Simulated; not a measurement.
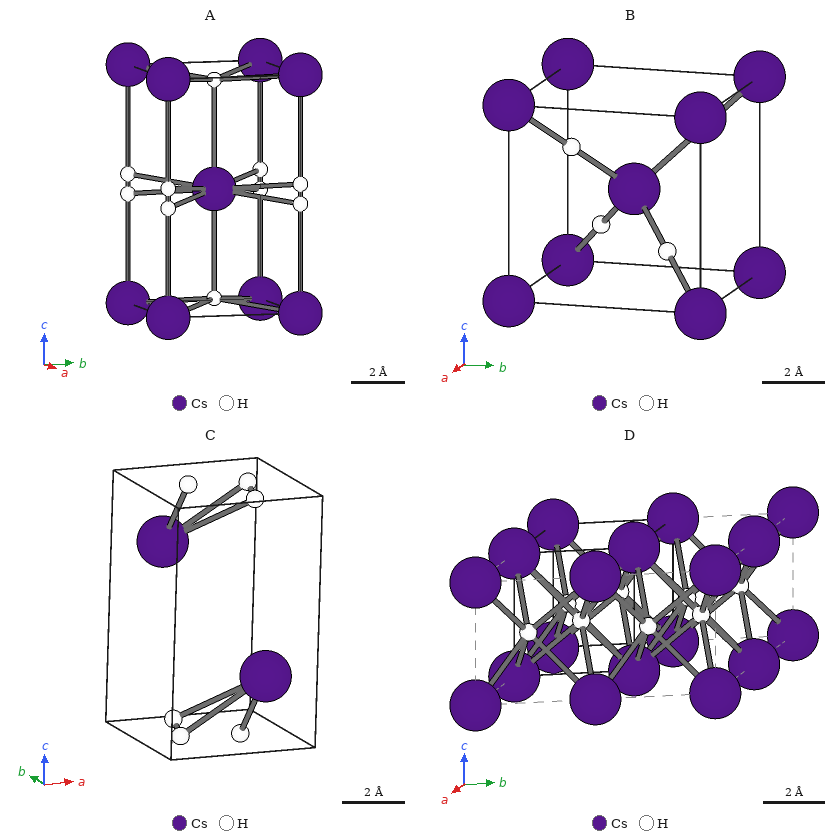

Four structures of CsH2, each relaxed to rest (conventional cells in solid outline, small ones repeated, each panel with its own scale). Method: DFT PBE, scalar-relativistic, plane waves, PAW, without spin polarisation.

Give the type and space group of each panel.

A: 6 atoms a cell on a body-centred tetragonal lattice, I4/mmm; B: cuprite (Cu₂O) type, Pn-3m; C: 6 atoms a cell on a primitive triclinic lattice, P-1; D: AlB₂ type, P6/mmm.

Which of these is lowest in energy, and how far above it do the others lie?

C, then A (+51 meV/atom), D (+458 meV/atom) and B (+838 meV/atom), energies at zero smearing.

Collect the results in a table.

| panel | structure | E − E(lowest) (meV/atom) | volume (Å³/atom) | gap (eV) |
| --- | --- | --- | --- | --- |
| C | P-1 | 0 | 39.0 | metal |
| A | I4/mmm | 51 | 42.9 | metal |
| D | P6/mmm | 458 | 19.3 | metal |
| B | Pn-3m | 838 | 46.3 | metal |

Some of these may be structure types tried for this composition rather than known phases, and the most stable form need not be among them. Gaps are taken on the k-mesh, the band path or extra points of each run.

Timing: 4 timed runs behind this (PBE cell relaxation; inputs of 3 to 6 atoms) took 25 s to 3.3 min of wall time each, on one thread of Arm Neoverse V1 or Arm Neoverse V2. Launch command of the longest: `dft run input.yaml --threads 1 --pin off --max-ram 2560MiB --backend cpu --events-out ev --progress --plain --runs-dir out`. The hosts were shared, and the program was a development build.
